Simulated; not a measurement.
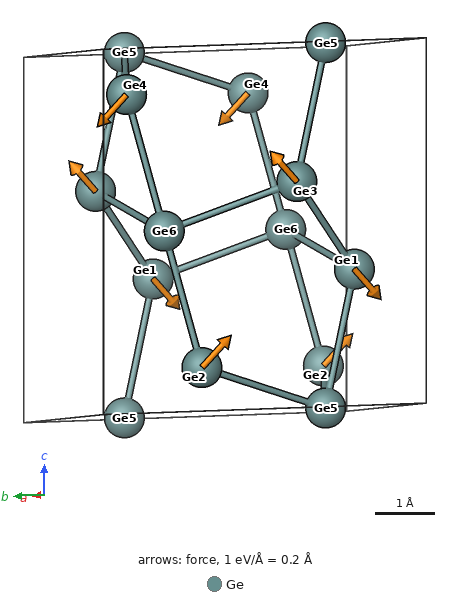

Starting geometry of a crystal of Ge (a generated structure, set up in C2/c) (coarse preliminary run) with the computed forces as orange arrows. A ball-and-stick model of the conventional cell (2 times the calculation's cell), seen from a free direction. Lengths and directions refer to the drawn axes.

The calculation used an electronic-structure code, DFT PBE, scalar-relativistic, plane waves, PAW. (plane-wave cutoff 420 eV; k-point mesh 4 × 4 × 4; occupations gaussian; smearing width 0.1 eV; no spin polarisation; cell and atoms relaxed; force threshold 0.04 eV/Å; at most 70 steps)

Question: Is this structure relaxed? If not, where do the atoms go?

Answer: It isn't relaxed: the largest force vector, on Ge atoms, is 3.85 eV/Å. The final displacements have little in common with the starting forces (cosine between the two patterns 0.17). The largest moves relative to the cell, 0.33 Å, are those of Ge1, Ge2, Ge3 and Ge4. Ge2 goes roughly along [3 0 1]. The drawn cell changes as follows: a 5.482 → 5.826 Å (+6.3 %), b 5.693 → 6.165 Å (+8.3 %), c 6.297 → 7.492 Å (+19.0 %), β 99.1° → 112.9°; the volume changes by +27.8 %. Among the contacts that change: Ge1–Ge2 3.481 → 2.676 Å, Ge1–Ge3 2.097 → 2.569 Å, Ge1–Ge5 2.424 → 2.754 Å, Ge1–Ge6 2.506 → 2.796 Å. Among the angles between lasting bonds that change: Ge5–Ge4–Ge6 102.1° → 84.9°, Ge1–Ge5–Ge2 71.2° → 87.9°, Ge1–Ge5–Ge4 108.8° → 92.1°. The space group stays C2/c (No. 15). After 11 accepted moves (15 points after the start) the energy has fallen by 740 meV per atom. The largest force component goes from 2.7 to 0.023 eV/Å. The pressure goes from 39.31 to −0.13 GPa. The line search rejected the trial steps at points 6, 9 of the run, counted from 0. At 2 points the geometry stayed and the basis and grid were re-selected for the new cell (energy shift of 23.1 meV per atom at most each time). Cost: 4.2 min on 1 thread of Arm Neoverse N1, with other jobs on the host, peak memory 0.42 GiB.

Limits of the set-up: the k-point mesh may be coarse for a cell with partly filled bands.
